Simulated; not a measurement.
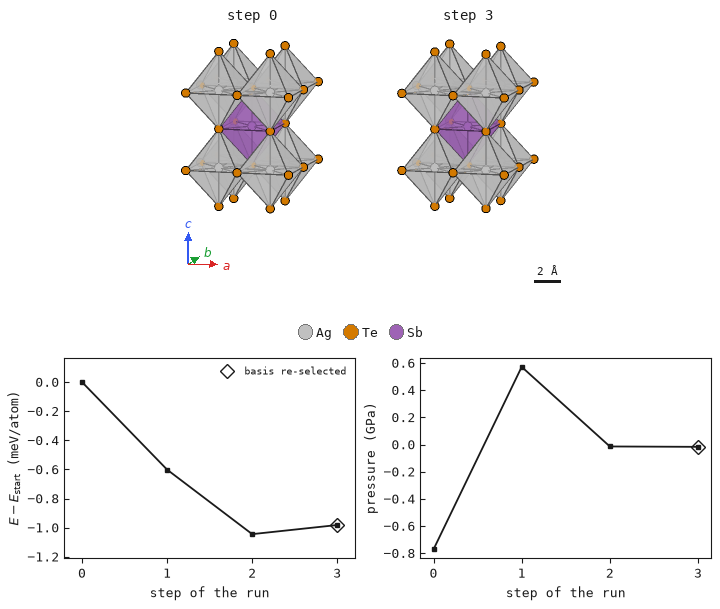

First and last geometry of a relaxation of solid AgSbTe₂ (a generated structure, set up in P4/mmm), with the history of the run. Style: polyhedral. Shown: the cell of the calculation, slightly off an axis.

All numbers below come from DFT, r2SCAN, plane waves, PAW.

Input
```yaml
crystal:
  lattice:
    - [4.2762372775, 0.0, 0.0]
    - [0.0, 4.2762372775, 0.0]
    - [0.0, 0.0, 6.2712372122]
  atoms:
    - { symbol: Ag, position: [0.0, 0.0, 0.0] }
    - { symbol: Te, position: [0.0, 0.0, 0.5] }
    - { symbol: Sb, position: [0.5, 0.5, 0.5] }
    - { symbol: Te, position: [0.5, 0.5, 0.0] }
kpoints:
  mp_grid: { grid: [6, 6, 4] }
hamiltonian:
  xc: r2scan
scf:
  occupations: { method: fermi_dirac, width: 0.02 }
relax:
  f_tol: 0.005
  cell: {}
```

Q: Did the run converge, and what did it change?

A: It converged. The energy falls by 1.0 meV per atom in 2 accepted moves (3 points after the start). All forces vanish by symmetry, so only the cell relaxes. The pressure goes from −0.77 to −0.02 GPa. The SCF was repeated once at an unchanged geometry on a basis and grid sized afresh for the cell, which shifted the energy by 0.1 meV per atom at most. No atom moves by more than 0.005 Å relative to the cell. Cell: a = b 4.276 → 4.257 Å (−0.5 %), c 6.271 → 6.241 Å (−0.5 %). Volume −1.4 %. Some distances before and after: Sb3–Te4 3.136 → 3.121 Å, Ag1–Te2 3.136 → 3.121 Å, Te2–Sb3 3.024 → 3.010 Å, Ag1–Te4 3.024 → 3.010 Å. The space group stays P4/mmm (No. 123). The run took roughly 50 core-seconds on a shared host.

```tsv
step	E − E(0), meV/atom	pressure, GPa	volume, Å³/atom	note
0	0.00	-0.77	28.669	
1	-0.60	0.57	27.992	
2	-1.04	-0.01	28.275	
3	-0.98	-0.02	28.275	same geometry, new basis
```
